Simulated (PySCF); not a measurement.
## Charges calculation of FeO (part 1 of 2)

- system: FeO (Pm-3m, 2 atoms in the cell)
- method: Kohn-Sham DFT of a periodic cell in Gaussian orbitals, PBE, DZVP-MOLOPT-SR/GTH-PBE, spin-polarised (PySCF 2.14.0)

The structure was built on a prototype by a generator; it need not be a known phase. It belongs to a series of runs on one base structure; here: spin order = fm.

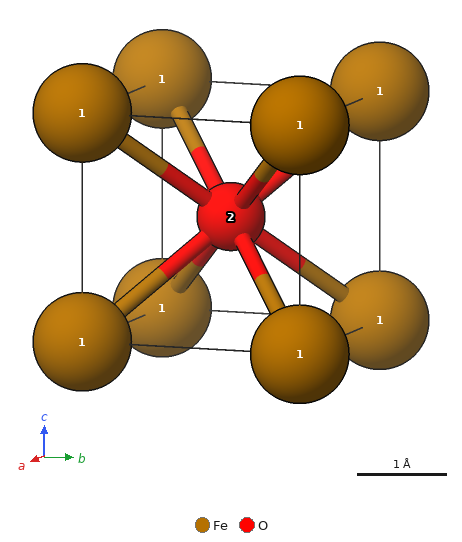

Figure 1. The structure (ball-and-stick view of the cell of the calculation, seen slightly off an axis; atoms are numbered from 1 in the order of the input). Near neighbours in the crystal (not all of them lie inside the picture): Fe has 8 O at 2.26 Å; O has 8 Fe at 2.26 Å.

The input:
```python
import json
import numpy as np
from pyscf.pbc import gto, scf, dft, df

cell = gto.Cell()
cell.basis = {'Fe': 'DZVP-MOLOPT-SR-GTH-q16', 'O': 'DZVP-MOLOPT-SR-GTH-q6'}
cell.pseudo = {'Fe': 'GTH-PBE-q16', 'O': 'GTH-PBE-q6'}
cell.fromfile('FeO.cif')
cell.ke_cutoff = 311  # hartree
cell.exp_to_discard = 0.02
cell.precision = 1e-08
cell.space_group_symmetry = True
cell.symmorphic = False
cell.max_memory = 5040  # MB
cell.verbose = 4
cell.build()

res = {}
kpts = cell.make_kpts([2, 2, 2], space_group_symmetry=True, time_reversal_symmetry=False)
cell.space_group_symmetry = False  # the mesh holds the operations; no search on the supercells of the integral code
mf = dft.KUKS(cell, kpts, xc='pbe')
mf = mf.multigrid_numint()
mf = mf.smearing(sigma=0.00183747, method='fermi')  # hartree
mf.conv_tol = 1e-07
mf.max_cycle = 60
mf.damp = 0.85
mf.diis_start_cycle = 12

# start: the atomic guess with the open shell of each site polarised
moments = [3.0, 0.0]
shells = ['d', 'p']
dm = mf.get_init_guess()
dm = dm[0] + dm[1]
pop = np.einsum('kij,kji->i', dm, mf.get_ovlp()).real / len(dm)
p = np.zeros(cell.nao)
for i in range(cell.natm):
    idx = [j for j, l in enumerate(cell.ao_labels(fmt=None)) if l[0] == i and l[2][-1] == shells[i]]
    p[idx] = np.clip(moments[i] / max(pop[idx].sum(), 0.1), -1, 1)
w = (p[:, None] + p) / 2
dm0 = np.array([dm * (1 + w) / 2, dm * (1 - w) / 2])

# first stage: moment held at 4 a cell, wide smearing
sigma, tol, cycles = mf.sigma, mf.conv_tol, mf.max_cycle
mf.nelec = (13 * 8, 9 * 8)
mf.fix_spin, mf.sigma, mf.conv_tol, mf.max_cycle = True, 0.01, 1e-4, 20
mf.kernel(dm0)
dm0 = mf.make_rdm1()
mf.fix_spin, mf.sigma, mf.conv_tol, mf.max_cycle = False, sigma, tol, cycles

mf.kernel(dm0)
res.update(converged=bool(mf.converged), e_tot=mf.e_tot, nelec=cell.nelectron, nao=cell.nao, mesh=list(map(int, cell.mesh)), a=cell.lattice_vectors().tolist(), coords=cell.atom_coords().tolist(),
           mo_energy=[[x.tolist() for x in s] for s in mf.mo_energy], mo_occ=[[x.tolist() for x in s] for s in mf.mo_occ])
res.update(e_free=mf.e_free, e_zero=mf.e_zero)
res.update(kpts=kpts.kpts_scaled_ibz.tolist(), weights=kpts.weights_ibz.tolist())
res['parts'] = {k: float(np.real(v)) for k, v in mf.scf_summary.items() if np.isscalar(v)}
json.dump(res, open('results.json', 'w'))
if not mf.converged:
    raise SystemExit('SCF not converged')

print('levels (eV)')
for i, kp in enumerate(res['kpts'][:40]):
    for s in (0, 1):
        print('k %7.4f %7.4f %7.4f %s ' % (*kp, 'ud'[s]), ' '.join('%.3f' % (x * 27.211386) for x in res['mo_energy'][s][i][:19]))

mf = mf.to_khf()  # unfold to the whole mesh
kpts = mf.kpts
# Mulliken populations
dm, s = np.asarray(mf.make_rdm1()), np.asarray(mf.get_ovlp())
sites = cell.aoslice_by_atom()[:, 2:]
pop = np.einsum('skij,kji->si', dm, s).real / len(kpts)
res['moments'] = [(pop[0] - pop[1])[a0:a1].sum() for a0, a1 in sites]
tot = pop[0] + pop[1]
res['mulliken'] = [cell.atom_charge(i) - tot[a0:a1].sum() for i, (a0, a1) in enumerate(sites)]
print('Mulliken charges', np.round(res['mulliken'], 5))
print('Mulliken moments', np.round(res['moments'], 5))
res['meta_lowdin'] = mf.mulliken_meta()[1].tolist()
res['done'] = True
json.dump(res, open('results.json', 'w'))
```

File FeO.cif:
```
data_FeO
_cell_length_a 2.61246963
_cell_length_b 2.61246963
_cell_length_c 2.61246963
_cell_angle_alpha 90.00000000
_cell_angle_beta 90.00000000
_cell_angle_gamma 90.00000000
_space_group_name_H-M_alt 'P1'
_space_group_name_Hall 'P 1'
_space_group_IT_number 1
loop_
_space_group_symop_operation_xyz
'x,y,z'
loop_
_atom_site_label
_atom_site_type_symbol
_atom_site_symmetry_multiplicity
_atom_site_Wyckoff_symbol
_atom_site_fract_x
_atom_site_fract_y
_atom_site_fract_z
_atom_site_occupancy
Fe1 Fe 1 a 0.0000000000 0.0000000000 0.0000000000 1
O1 O 1 a 0.5000000000 0.5000000000 0.5000000000 1
```

Machine: 4 threads of AMD EPYC (Zen 3), 189 GiB of memory available, shared host.

Command:
```bash
OMP_NUM_THREADS=4 python -u run.py > log
```

Log:
```
Discarded 0 diffused primitive functions, 0 contracted functions
time reversal: False
k-points in IBZ                         weights
  0:  0.000000,  0.000000,  0.000000    1/8
  1:  0.500000,  0.000000,  0.000000    3/8
  2:  0.500000,  0.500000,  0.000000    3/8
  3:  0.500000,  0.500000,  0.500000    1/8

******** <class 'pyscf.pbc.scf.smearing.SmearingKsymAdaptedKUKS'> ********
method = SmearingKsymAdaptedKUKS
initial guess = minao
damping factor = 0.85
level_shift factor = 0
DIIS = <class 'pyscf.scf.diis.CDIIS'>
diis_start_cycle = 12
diis_space = 8
diis_damp = 0
SCF conv_tol = 0.0001
SCF conv_tol_grad = None
SCF max_cycles = 20
direct_scf = True
direct_scf_tol = 1e-13

******** PBC SCF flags ********
N kpts (BZ) = 8
N kpts (IBZ) = 4
Exchange divergence treatment (exxdiv) = ewald
    madelung (= occupied orbital energy shift) = 0.2873589705121098
    Total energy shift due to Ewald probe charge = -1/2 * Nelec*madelung = -3.16094867563
DF object = <pyscf.pbc.df.fft.FFTDF object>
number of electrons per unit cell  alpha = 104 beta = 72
XC functionals = pbe
small_rho_cutoff = 0
Uniform grid, mesh = [41 41 41]
Set gradient conv threshold to 0.01
nelec by numeric integration = [12.50451185  9.50280975]
init E= -139.02827181129
    sigma = 0.01  Optimized mu_alpha = 0.99032855148  entropy = 1.38970147317
    sigma = 0.01  Optimized mu_beta  = 0.842220824323  entropy = 1.38970147317
nelec by numeric integration = [13.  9.]
    Total E(T) = -135.197440959679  Free energy = -135.211337974411  E0 = -135.204389467045
cycle= 1 E= -135.197440959679  delta_E= 3.83  |g|= 11.5  |ddm|= 6.68
    sigma = 0.01  Optimized mu_alpha = 0.781144674513  entropy = 0.766363728683
    sigma = 0.01  Optimized mu_beta  = 0.700257734292  entropy = 0.766363728683
nelec by numeric integration = [13.  9.]
    Total E(T) = -138.857840467509  Free energy = -138.865504104796  E0 = -138.861672286153
cycle= 2 E= -138.857840467509  delta_E= -3.66  |g|= 4.48  |ddm|= 4.72
    sigma = 0.01  Optimized mu_alpha = 0.682513788984  entropy = 0.652902569069
    sigma = 0.01  Optimized mu_beta  = 0.63462818011  entropy = 0.652902569069
nelec by numeric integration = [13.  9.]
    Total E(T) = -139.411917828537  Free energy = -139.418446854227  E0 = -139.415182341382
cycle= 3 E= -139.411917828537  delta_E= -0.554  |g|=  1.9  |ddm|= 2.36
    sigma = 0.01  Optimized mu_alpha = 0.651627921224  entropy = 0.670691024266
    sigma = 0.01  Optimized mu_beta  = 0.596735446635  entropy = 0.670691024266
nelec by numeric integration = [13.  9.]
    Total E(T) = -139.51719861819  Free energy = -139.523905528432  E0 = -139.520552073311
cycle= 4 E= -139.51719861819  delta_E= -0.105  |g|= 0.784  |ddm|= 0.54
    sigma = 0.01  Optimized mu_alpha = 0.639046503243  entropy = 0.772130306204
    sigma = 0.01  Optimized mu_beta  = 0.583454659832  entropy = 0.772130306204
nelec by numeric integration = [13.  9.]
    Total E(T) = -139.537530409737  Free energy = -139.545251712799  E0 = -139.541391061268
cycle= 5 E= -139.537530409737  delta_E= -0.0203  |g|= 0.289  |ddm|= 0.347
    sigma = 0.01  Optimized mu_alpha = 0.631926510073  entropy = 0.803038498036
    sigma = 0.01  Optimized mu_beta  = 0.578894590459  entropy = 0.803038498036
nelec by numeric integration = [13.  9.]
    Total E(T) = -139.540645117011  Free energy = -139.548675501991  E0 = -139.544660309501
cycle= 6 E= -139.540645117011  delta_E= -0.00311  |g|= 0.161  |ddm|= 0.215
    sigma = 0.01  Optimized mu_alpha = 0.627143817761  entropy = 0.789650960919
    sigma = 0.01  Optimized mu_beta  = 0.576698066571  entropy = 0.789650960919
nelec by numeric integration = [13.  9.]
    Total E(T) = -139.541944466732  Free energy = -139.549840976341  E0 = -139.545892721536
cycle= 7 E= -139.541944466732  delta_E= -0.0013  |g|= 0.116  |ddm|= 0.155
    sigma = 0.01  Optimized mu_alpha = 0.623822775353  entropy = 0.770777106824
    sigma = 0.01  Optimized mu_beta  = 0.575579274099  entropy = 0.770777106824
nelec by numeric integration = [13.  9.]
    Total E(T) = -139.54274443803  Free energy = -139.550452209098  E0 = -139.546598323564
cycle= 8 E= -139.54274443803  delta_E= -0.0008  |g|= 0.0885  |ddm|= 0.119
    sigma = 0.01  Optimized mu_alpha = 0.621471201218  entropy = 0.753644067059
    sigma = 0.01  Optimized mu_beta  = 0.575087139142  entropy = 0.753644067059
nelec by numeric integration = [13.  9.]
    Total E(T) = -139.543270214703  Free energy = -139.550806655373  E0 = -139.547038435038
cycle= 9 E= -139.543270214703  delta_E= -0.000526  |g|= 0.0716  |ddm|= 0.0922
    sigma = 0.01  Optimized mu_alpha = 0.619771252257  entropy = 0.739030238504
    sigma = 0.01  Optimized mu_beta  = 0.574972444776  entropy = 0.739030238504
nelec by numeric integration = [13.  9.]
    Total E(T) = -139.543640137692  Free energy = -139.551030440077  E0 = -139.547335288885
cycle= 10 E= -139.543640137692  delta_E= -0.00037  |g|= 0.0604  |ddm|= 0.072
    sigma = 0.01  Optimized mu_alpha = 0.618516386475  entropy = 0.726727815212
    sigma = 0.01  Optimized mu_beta  = 0.575079092312  entropy = 0.726727815212
nelec by numeric integration = [13.  9.]
    Total E(T) = -139.543915076307  Free energy = -139.551182354459  E0 = -139.547548715383
cycle= 11 E= -139.543915076307  delta_E= -0.000275  |g|= 0.0523  |ddm|= 0.0572
    sigma = 0.01  Optimized mu_alpha = 0.612404538787  entropy = 0.657654972051
    sigma = 0.01  Optimized mu_beta  = 0.57664719561  entropy = 0.657654972051
nelec by numeric integration = [13.  9.]
    Total E(T) = -139.545011364388  Free energy = -139.551587914108  E0 = -139.548299639248
cycle= 12 E= -139.545011364388  delta_E= -0.0011  |g|= 0.0282  |ddm|= 0.298
    sigma = 0.01  Optimized mu_alpha = 0.615422417968  entropy = 0.666797176261
    sigma = 0.01  Optimized mu_beta  = 0.580733045297  entropy = 0.666797176261
nelec by numeric integration = [13.  9.]
    Total E(T) = -139.544916018468  Free energy = -139.551583990231  E0 = -139.54825000435
cycle= 13 E= -139.544916018468  delta_E= 9.53e-05  |g|= 0.0325  |ddm|= 0.0583
    sigma = 0.01  Optimized mu_alpha = 0.61350132498  entropy = 0.647455859706
    sigma = 0.01  Optimized mu_beta  = 0.578863359995  entropy = 0.647455859706
nelec by numeric integration = [13.  9.]
    Total E(T) = -139.545164367471  Free energy = -139.551638926068  E0 = -139.54840164677
cycle= 14 E= -139.545164367471  delta_E= -0.000248  |g|= 0.0138  |ddm|= 0.0648
    sigma = 0.01  Optimized mu_alpha = 0.61357969879  entropy = 0.658504904162
    sigma = 0.01  Optimized mu_beta  = 0.578886534803  entropy = 0.658504904162
nelec by numeric integration = [13.  9.]
    Total E(T) = -139.545055426462  Free energy = -139.551640475504  E0 = -139.548347950983
cycle= 15 E= -139.545055426462  delta_E= 0.000109  |g|= 0.0138  |ddm|= 0.0132
    sigma = 0.01  Optimized mu_alpha = 0.61359703766  entropy = 0.65337967821
    sigma = 0.01  Optimized mu_beta  = 0.579111619352  entropy = 0.65337967821
nelec by numeric integration = [13.  9.]
    Total E(T) = -139.545113388563  Free energy = -139.551647185345  E0 = -139.548380286954
cycle= 16 E= -139.545113388563  delta_E= -5.8e-05  |g|= 0.00194  |ddm|= 0.00794
    sigma = 0.01  Optimized mu_alpha = 0.613563359242  entropy = 0.649150162007
    sigma = 0.01  Optimized mu_beta  = 0.579128586535  entropy = 0.649150162007
nelec by numeric integration = [13.  9.]
    Total E(T) = -139.545153139814  Free energy = -139.551644641434  E0 = -139.548398890624
Extra cycle  E= -139.545153139814  delta_E= -3.98e-05  |g|= 0.00859  |ddm|= 0.00475
converged SCF energy = -139.545153139814

******** <class 'pyscf.pbc.scf.smearing.SmearingKsymAdaptedKUKS'> ********
method = SmearingKsymAdaptedKUKS
initial guess = minao
damping factor = 0.85
level_shift factor = 0
DIIS = <class 'pyscf.scf.diis.CDIIS'>
diis_start_cycle = 12
diis_space = 8
diis_damp = 0
SCF conv_tol = 1e-07
SCF conv_tol_grad = None
SCF max_cycles = 60
direct_scf = True
direct_scf_tol = 1e-13
```
